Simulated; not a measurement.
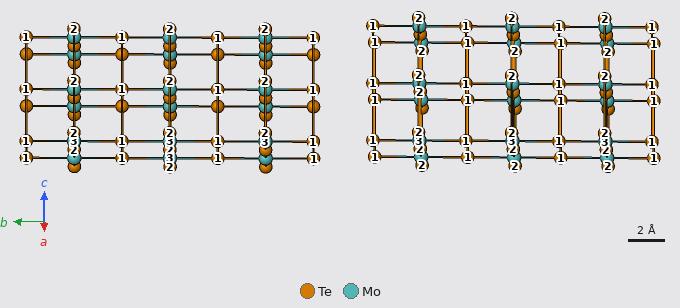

Two geometries of a crystal of Te₂Mo (a generated structure, set up in Cmmm) (coarse preliminary run), drawn at one scale. One is the start of a relaxation, the other its converged end. A ball-and-stick model of the cell of the calculation, repeated 1 × 2 × 2 with one cell outlined, seen from a free direction.

Level of theory: DFT PBE, scalar-relativistic, plane waves, PAW. Set-up: plane-wave cutoff 420 eV; k-point mesh 4 × 4 × 6; occupations gaussian; smearing width 0.1 eV; no spin polarisation; cell and atoms relaxed; force threshold 0.04 eV/Å; at most 70 steps.

Which one is relaxed?

The left one is the relaxed one. The energy falls by 0.155 eV per cell of the calculation in 5 accepted moves (8 points after the start). All forces vanish by symmetry, so only the cell relaxes. Pressure: 0.07 GPa at the start and 0.01 GPa at the end. The line search rejected the trial steps at points 4, 5 of the run, counted from 0. At 1 point the geometry stayed and the basis and grid were re-selected for the new cell (energy shift of 0.4 meV per cell of the calculation at most each time). No atom moves by more than 0.005 Å relative to the cell. Cell: a = b 5.253 → 5.403 Å (+2.8 %), c 3.282 → 2.976 Å (−9.3 %), γ 92.8° → 90.9°. Volume −4.0 %. Some distances before and after: Mo3–Mo3 3.282 → 2.976 Å, Te1–Te1 3.282 → 2.976 Å, Te1–Mo3 2.627 → 2.701 Å. The space group stays Cmmm (No. 65). The run took 31 s on 1 thread of Arm Neoverse V2, on a shared host, peak memory 0.38 GiB.
